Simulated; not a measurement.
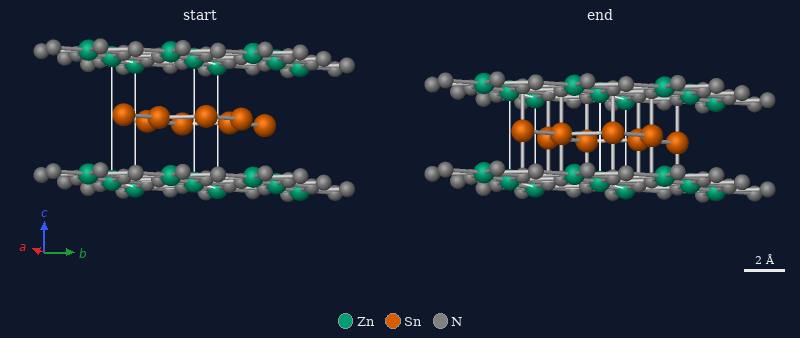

The structure of crystalline ZnSn₂N₂ (a generated structure, set up in P6/mmm) (coarse preliminary run) before (left) and after (right) a relaxation, at one scale.

A ball-and-stick model of the cell of the calculation, repeated 2 × 2 × 1 with one cell outlined, seen from a free direction.

Computed with DFT PBE, scalar-relativistic, plane waves, PAW.

Input
```yaml
crystal:
  lattice:
    - [4.28944035, 0.0, 0.0]
    - [-2.14472017, 3.71476431, 0.0]
    - [0.0, 0.0, 6.27517816]
  atoms:
    - { symbol: Zn, position: [0.0, 0.0, 0.0] }
    - { symbol: Sn, position: [0.33333333, 0.66666667, 0.5] }
    - { symbol: Sn, position: [0.66666667, 0.33333333, 0.5] }
    - { symbol: "N", position: [0.33333333, 0.66666667, 0.0] }
    - { symbol: "N", position: [0.66666667, 0.33333333, 0.0] }
basis:
  ecutwfc: 420
kpoints:
  mp_grid: { grid: [6, 6, 4] }
hamiltonian:
  xc: pbe
scf:
  occupations: { method: gaussian, width: 0.1 }
  lower_state_search: "off"
output:
  forces: true
  stress: true
  eigenvalues: true
relax:
  adjacent_minimum: "off"
  f_tol: 0.04
  max_steps: 70
  cell: { stress_tol: 0.4 }
```

Launched with:
```bash
dft run input.yaml --threads 1 --pin off --max-ram 2560MiB --backend cpu --events-out ev --progress --plain --runs-dir out
```

**Summarise the run.**

The atoms keep their places relative to the cell (all moves are under 0.005 Å). The drawn cell changes as follows: a = b 4.289 → 4.707 Å (+9.7 %), c 6.275 → 4.522 Å (−27.9 %); the volume changes by −13.2 %. Near-neighbour distances that change, for instance: Sn2–N4 3.138 → 2.261 Å, Sn2–Sn3 2.477 → 2.717 Å, Zn1–N4 2.477 → 2.717 Å. New near contacts form, among them: Sn2–N4 (3.14 → 2.26 Å), Sn3–N5 (3.14 → 2.26 Å). The space group stays P6/mmm (No. 191). The energy falls by 590 meV per atom in 9 accepted moves (11 points after the start). All forces vanish by symmetry, so only the cell relaxes. Pressure: 2.42 GPa at the start and 0.11 GPa at the end. The SCF was repeated twice at an unchanged geometry on a basis and grid sized afresh for the cell, which shifted the energy by 5.2 meV per atom at most. Cost: 69 s on 1 thread of Arm Neoverse V1 (shared host), peak memory 0.39 GiB.
